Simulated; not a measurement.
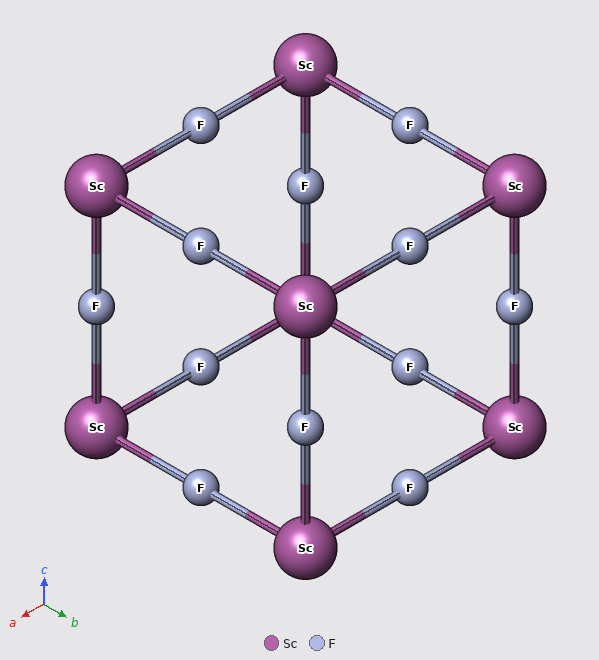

This ball-and-stick model is shown along [111]. The frame is the conventional unit cell; atoms at its boundary are shown with their periodic copies.

Cell parameters: a = 3.976 Å, b = 3.976 Å, c = 3.976 Å, α = 90.00°, β = 90.00°, γ = 90.00°.

Contacts drawn as bonds: F–Sc up to 2.50 Å (cut-off distances).

The composition is ScF3.

> Which atoms are bonded to F?

Each F has two Sc in a linear arrangement at about 2.0 Å.

> In how many dimensions do the bonds extend?

The bonds build a three-dimensional framework.

The cell started as a structure type known for this compound. The cell was then strained or its atoms displaced on purpose. An electronic-structure calculation with the program was run on it.

At this level of theory the run's own cell isn't at rest (compressed, at 4 GPa), so its distances can differ from those at equilibrium, the more so the softer the solid.

Run time: the r2SCAN single point behind this (4 atoms in its input) took 0.61 s on 4 threads of AMD EPYC 9R45 (Zen 5), with a peak memory of 0.49 GiB. The host was shared with other jobs. The program was a development build.
